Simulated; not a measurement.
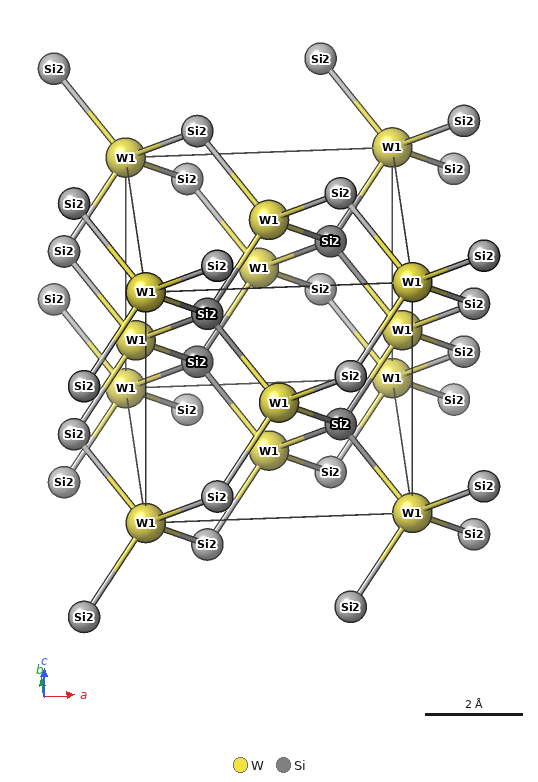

Fig. 1: The structure as given in the input (ball-and-stick view of the cell 4 times as large as that of the calculation, set on its symmetry axes, seen at an oblique angle; neighbours outside the cell are drawn fainter; atoms are numbered from 1 in the order of the input). An atom can appear more than once, as a periodic image. Near neighbours in the periodic cell (some may lie outside the picture): W has 4 Si at 2.39 Å; Si has 4 W at 2.39 Å.

# What a change does: single-point calculation on WSi

System: WSi (F-43m, 2 atoms in the cell).
Method of run A: DFT r2SCAN, scalar-relativistic, plane waves, PAW, spin-polarised.

The structure was built on a prototype by a generator; it need not be a known phase. Text and figures count atoms from 1; the logs count them from 0 in places.

Input, run A:
```yaml
crystal:
  lattice:
    - [0.0, 2.7631810472, 2.7631810472]
    - [2.7631810472, 0.0, 2.7631810472]
    - [2.7631810472, 2.7631810472, 0.0]
  atoms:
    - { symbol: W, position: [0.0, 0.0, 0.0], spin: 2.5 }
    - { symbol: Si, position: [0.25, 0.25, 0.25] }
basis:
  ecutwfc: 500
kpoints:
  mp_grid: { grid: [14, 14, 14] }
hamiltonian:
  xc: r2scan
scf:
  occupations: { method: gaussian, width: 0.1 }
  lower_state_search: "off"
output:
  forces: true
  stress: true
  eigenvalues: true
  populations: true
magnetization:
  spin_polarized: true
```

Launched with:
```bash
dft run input.yaml --threads 1 --pin off --max-ram 2560MiB --backend cpu --events-out ev --progress --plain --runs-dir out
```

Hardware: 1 thread of Intel Xeon @ 2.50GHz (Skylake/Cascade Lake), 189 GiB of memory available, shared host.

Output, shortened to warnings, some set-up lines, iterations and results (run A):
```
WARN: the starting moments were not kept: the SCF closed with an absolute magnetisation of 3.9e-4 μB, where they sum to 2.5 μB in size (1 site). That is at most 0.1 of that sum. Measured as dr2_m measures the in/out step, that magnetisation stands 3.3e-8 eV from none, at or under the dr2_threshold of 1.0e-7 eV: it is no larger than a step whose dr2_m would equal this threshold. The system may …
Basis set: ecut = 500 eV, 1067 PW (Γ), exchange–correlation on 120×120×120 points (64 copies of the dense FFT grid, shifted against one another)
Symmetry: 24 space group operations
k-points: 104 of 2744 (time reversal used)
Initial density: superposition of atomic densities (chi_scale 0.1, normalization cell)
[...]
SCF iter   1: F=-11032.887443 eV  HF=-11032.692984 eV  |F-HF|=1.94e-1  |Δ(HF+E_count)|=         —  Δρ=6.07e-2 (↑6.07e-2 ↓5.26e-2)  dr2=1.02e0  dr2_τ=1.24e-1  dr2_m=1.03e0  …
SCF iter   2: F=-11033.098644 eV  HF=-11032.938018 eV  |F-HF|=1.61e-1  |Δ(HF+E_count)|=   2.45e-1  Δρ=4.30e-2 (↑4.30e-2 ↓4.00e-2)  dr2=5.33e-1  dr2_τ=1.72e-2  dr2_m=5.42e-1  …
SCF iter   3: F=-11033.205674 eV  HF=-11033.080867 eV  |F-HF|=1.25e-1  |Δ(HF+E_count)|=   1.43e-1  Δρ=3.00e-2 (↑2.44e-2 ↓3.00e-2)  dr2=8.58e-2  dr2_τ=9.19e-3  dr2_m=2.73e-1  …
SCF iter   4: F=-11033.238352 eV  HF=-11033.155435 eV  |F-HF|=8.29e-2  |Δ(HF+E_count)|=   7.46e-2  Δρ=2.12e-2 (↑2.12e-2 ↓2.02e-2)  dr2=4.79e-3  dr2_τ=5.69e-3  dr2_m=1.65e-1  …
SCF iter   5: F=-11033.244741 eV  HF=-11033.197832 eV  |F-HF|=4.69e-2  |Δ(HF+E_count)|=   4.24e-2  Δρ=1.53e-2 (↑1.53e-2 ↓1.53e-2)  dr2=2.06e-3  dr2_τ=2.19e-3  dr2_m=9.01e-2  …
[... 19 lines ...]
SCF iter  25: F=-11033.270990 eV  HF=-11033.270990 eV  |F-HF|=5.89e-8  |Δ(HF+E_count)|=   1.03e-5  Δρ=1.52e-5 (↑8.94e-6 ↓1.52e-5)  dr2=7.11e-8  dr2_τ=8.75e-9  dr2_m=5.06e-8  …
SCF iter  26: F=-11033.270991 eV  HF=-11033.270991 eV  |F-HF|=5.36e-8  |Δ(HF+E_count)|=   9.54e-7  Δρ=2.08e-6 (↑1.57e-6 ↓2.08e-6)  dr2=1.87e-9  dr2_τ=7.39e-11  dr2_m=6.94e-10 …
SCF iter  27: F=-11033.270991 eV  HF=-11033.270991 eV  |F-HF|=2.72e-8  |Δ(HF+E_count)|=   6.66e-9  Δρ=1.76e-6 (↑1.11e-6 ↓1.76e-6)  dr2=1.12e-9  dr2_τ=7.53e-11  dr2_m=5.93e-10 …
SCF iter  28: F=-11033.270991 eV  HF=-11033.270991 eV  |F-HF|=4.89e-9  |Δ(HF+E_count)|=   4.37e-8  Δρ=3.45e-7 (↑3.45e-7 ↓2.73e-7)  dr2=1.26e-10  dr2_τ=2.37e-12  …
SCF 1 converged in 28 iterations: F = -11033.270991 eV  dr2 = 1.26e-10
this state was not tested for a lower state beside it, because the mixer in use, unlike msr1, does not test its closes by its own steps (another_mixer; see scf.mixing.algorithm and scf.lower_state_search)
SCF converged after 28 iterations
Magnetization: 0.0003 μB (9.0002 up, 8.9998 down)
Absolute magnetization: 0.0004 μB (∫|ρ↑−ρ↓|, with the PAW one-centre terms)
Spin contamination: 0.0000 ħ² per cell (⟨S²⟩ above its minimum at these occupations)
Per-site moments (μB) at R_I (Å): [(0.00024162830471166277, 0.9871063051289913), (-1.3810943117513605e-5, 0.9871063051289913)]
Free energy (F): -11033.270991 eV
Harris-Foulkes:  -11033.270991 eV  (|F-HF|=4.89e-9)
Internal energy: -11033.261661 eV  (E = F + TS)
E sigma→0 (E₀):  -11033.266326 eV
Entropy (-TS):   -0.009330 eV (-4.665 meV/atom)
Fermi energy:    10.286666 eV
--- Per-component energies (eV) ---
  E_band       = -236.957417
  E_kinetic    = 489.605854
  E_local      = -1186.268679  (includes V_loc(G=0)·N_el)
  E_nonlocal   = 30.947295
  E_hartree    = 428.128489
  E_xc         = -298.156095
  E_vxc        = -306.158423  (∫ρ·V_xc dr)
  E_paw        = -9113.516154  (= ΣΔE_a)
  E_vpaw       = -136.634406  (= ΣTr[D̂ρ^β])
  E_aug_tail   = -0.000038  (compensation charges beyond the density's cutoff)
  E_vtau       = 15.293815  (kinetic-family band-sum trace: ∫τ·v_τ [+ j·A + Jᵃ·Aᵃ] dr)
  E_ewald      = -1383.337952
  E_core_change = -0.664382  (= ΣΔE_core)
  E_smearing   = -0.009330  (= −TS)
  E_closure    = 0.000000  (closes the sum)
  Σ components = -11033.270991   (vs F -11033.270991, Δ=0.00e0)
--- Forces (eV/Å), atoms counted from 1 ---
  atom   1  W      0.00000000    -0.00000000     0.00000000
  atom   2  Si     0.00000000     0.00000000    -0.00000000
  max |Σ_I F_I| component: 4.44e-16 eV/Å
--- Stress (GPa, compression-positive) ---
        1.883825      -0.000000      -0.000000
        0.000000       1.883825      -0.000000
       -0.000000      -0.000000       1.883825
  P = ⅓ Tr σ = 1.8838 GPa (18.838 kbar)
--- Löwdin populations: 2 sites ---
  site symbol       q [e]    m [muB]
     0      W     13.5782     0.0004
     1     Si      4.3033    -0.0001
  spilling = 0.006580 (of n_electrons = 18.000000)
```

The input of run B differs as follows (lines with − go, lines with + come):
```diff
-    - { symbol: W, position: [0.0, 0.0, 0.0], spin: 2.5 }
+    - { symbol: W, position: [0.0, 0.0, 0.0] }
-  populations: true
-magnetization:
-  spin_polarized: true
```

Predict how the results change.

The energy is the same within 0.01 meV per atom. The SCF takes 7 iterations against 28. On the same kind of shared host run B took about 0.15 times as long. The two runs start from different initial densities, which also moves the count.

Output, shortened to warnings, some set-up lines, iterations and results (run B):
```
Basis set: ecut = 500 eV, 1067 PW (Γ), exchange–correlation on 120×120×120 points (64 copies of the dense FFT grid, shifted against one another)
Symmetry: 24 space group operations
k-points: 104 of 2744 (time reversal used)
Initial density: superposition of atomic densities (neutral atoms: chi_scale 0, normalization atom), corrected by the library's trained network
[...]
SCF iter   1: F=-11033.265268 eV  HF=-11033.231666 eV  |F-HF|=3.36e-2  |Δ(HF+E_count)|=         —  Δρ=8.09e-3  dr2=1.41e-2  dr2_τ=4.37e-2  ethr=1.77e-3  ⟨swp⟩=5.6  Hψ=8994  …
SCF iter   2: F=-11033.270150 eV  HF=-11033.267375 eV  |F-HF|=2.77e-3  |Δ(HF+E_count)|=   3.57e-2  Δρ=5.78e-3  dr2=7.05e-3  dr2_τ=2.76e-4  ethr=7.81e-5  ⟨swp⟩=2.3  Hψ=3378  …
SCF iter   3: F=-11033.270812 eV  HF=-11033.271000 eV  |F-HF|=1.88e-4  |Δ(HF+E_count)|=   3.62e-3  Δρ=7.75e-4  dr2=4.10e-4  dr2_τ=1.83e-4  ethr=3.92e-5  ⟨swp⟩=2.6  Hψ=2578  …
SCF iter   4: F=-11033.270984 eV  HF=-11033.270960 eV  |F-HF|=2.35e-5  |Δ(HF+E_count)|=   3.99e-5  Δρ=5.05e-4  dr2=6.69e-5  dr2_τ=4.40e-6  ethr=2.28e-6  ⟨swp⟩=2.3  Hψ=2284  …
SCF iter   5: F=-11033.270990 eV  HF=-11033.270986 eV  |F-HF|=3.73e-6  |Δ(HF+E_count)|=   2.60e-5  Δρ=1.56e-4  dr2=1.09e-5  dr2_τ=1.10e-6  ethr=3.72e-7  ⟨swp⟩=2.1  Hψ=1997  …
SCF iter   6: F=-11033.270991 eV  HF=-11033.270991 eV  |F-HF|=3.50e-7  |Δ(HF+E_count)|=   4.54e-6  Δρ=3.38e-5  dr2=4.67e-7  dr2_τ=1.88e-8  ethr=6.04e-8  ⟨swp⟩=2.0  Hψ=1801  …
SCF iter   7: F=-11033.270991 eV  HF=-11033.270991 eV  |F-HF|=2.80e-8  |Δ(HF+E_count)|=   3.65e-7  Δρ=1.01e-5  dr2=4.99e-8  dr2_τ=1.02e-9  ethr=5.56e-10  ⟨swp⟩=6.1  Hψ=6108  …
SCF 1 converged in 7 iterations: F = -11033.270991 eV  dr2 = 4.99e-8
SCF converged after 7 iterations
Free energy (F): -11033.270991 eV
Harris-Foulkes:  -11033.270991 eV  (|F-HF|=2.80e-8)
Internal energy: -11033.261662 eV  (E = F + TS)
E sigma→0 (E₀):  -11033.266326 eV
Entropy (-TS):   -0.009329 eV (-4.665 meV/atom)
Fermi energy:    10.286733 eV
--- Per-component energies (eV) ---
  E_band       = -236.955367
  E_kinetic    = 489.604857
  E_local      = -1186.266439  (includes V_loc(G=0)·N_el)
  E_nonlocal   = 30.946913
  E_hartree    = 428.127157
  E_xc         = -298.155893
  E_vxc        = -306.158168  (∫ρ·V_xc dr)
  E_paw        = -9113.515884  (= ΣΔE_a)
  E_vpaw       = -136.634166  (= ΣTr[D̂ρ^β])
  E_aug_tail   = -0.000038  (compensation charges beyond the density's cutoff)
  E_vtau       = 15.293804  (kinetic-family band-sum trace: ∫τ·v_τ [+ j·A + Jᵃ·Aᵃ] dr)
  E_ewald      = -1383.337952
  E_core_change = -0.664382  (= ΣΔE_core)
  E_smearing   = -0.009329  (= −TS)
  E_closure    = -0.000000  (closes the sum)
  Σ components = -11033.270991   (vs F -11033.270991, Δ=0.00e0)
--- Forces (eV/Å), atoms counted from 1 ---
  atom   1  W      0.00000000    -0.00000000    -0.00000000
  atom   2  Si     0.00000000     0.00000000    -0.00000000
  max |Σ_I F_I| component: 4.02e-16 eV/Å
--- Stress (GPa, compression-positive) ---
        1.883517       0.000000      -0.000000
        0.000000       1.883517      -0.000000
       -0.000000      -0.000000       1.883517
  P = ⅓ Tr σ = 1.8835 GPa (18.835 kbar)
```

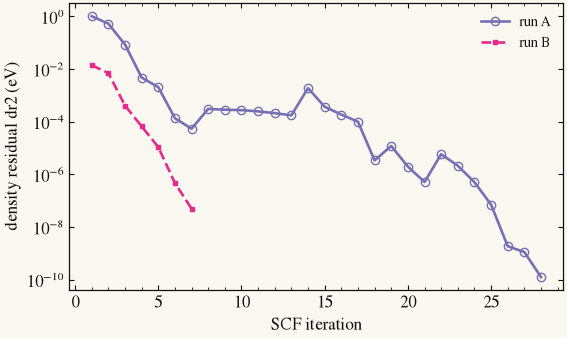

Fig. 2: Convergence of the two runs: density residual dr2 against the SCF iteration. Run A takes 28 iterations in all, and run B takes 7.

The two runs side by side:

| quantity | run A | run B |
| --- | --- | --- |
| outcome | converged | converged |
| free energy per atom (eV) | −5516.6355 | −5516.6355 |
| energy per atom, smearing taken to zero (eV) | −5516.6332 | −5516.6332 |
| gap on the mesh (eV) | 0.00 | 0.00 |
| net moment of the cell (μB) | 0.00 | – |
| absolute moment of the cell (μB) | 0.00 | – |
| pressure (GPa) | 1.88 | 1.88 |
| largest force (eV/Å) | 0.000 | 0.000 |
| SCF iterations | 28 | 7 |
| irreducible k-points | 104 | 104 |
| plane waves at Γ | 1067 | 1067 |
| wall time (shared host) | 2.8 min | 24 s |

For both runs: Spin–orbit coupling is left out, which matters for W. For run A: The electronic state found may not be the lowest one. Warnings: starting moments were lost or changed; no lower state was ruled out.
